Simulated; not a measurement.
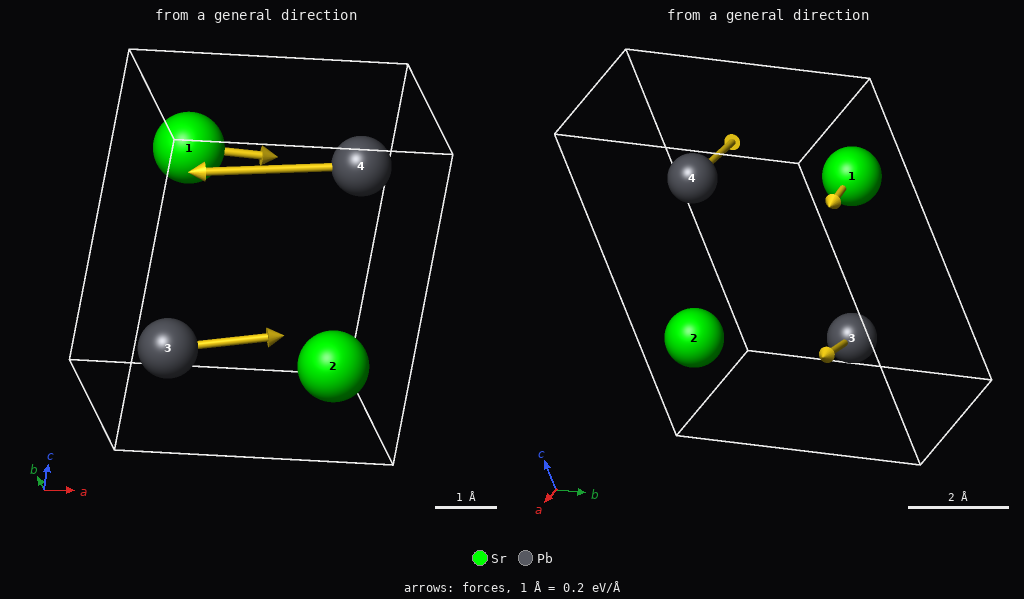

We look at a spheres-only model of the crystal from two general directions. The lines enclose the cell (the run's own, in a reduced setting); boundary atoms appear with their images. The arrows are the computed forces on the atoms.

System: SrPb. Run with an electronic-structure code, DFT PBE, scalar-relativistic, plane waves, PAW and these settings: plane waves up to 420 eV, k-points about 0.17 Å⁻¹ apart, Gaussian smearing of 0.05 eV, no spin polarisation.

Is the structure at a minimum of the energy?

No. The atoms still feel forces of up to about 0.49 eV/Å, far above a usual threshold of 0.01 to 0.03 eV/Å.

Where is the maximum force, and how large is it?

Pb4, about 0.49 eV/Å.

Provenance: a structure type known for this compound. The cell was then strained or its atoms displaced on purpose. It went into a calculation with the program.

The PBE single point behind this (4 atoms in its input) took 19 s on 2 threads of Intel Xeon 6975P-C (Granite Rapids), with a peak memory of 0.75 GiB. The host was shared, so the time is rough. The program was a development build.
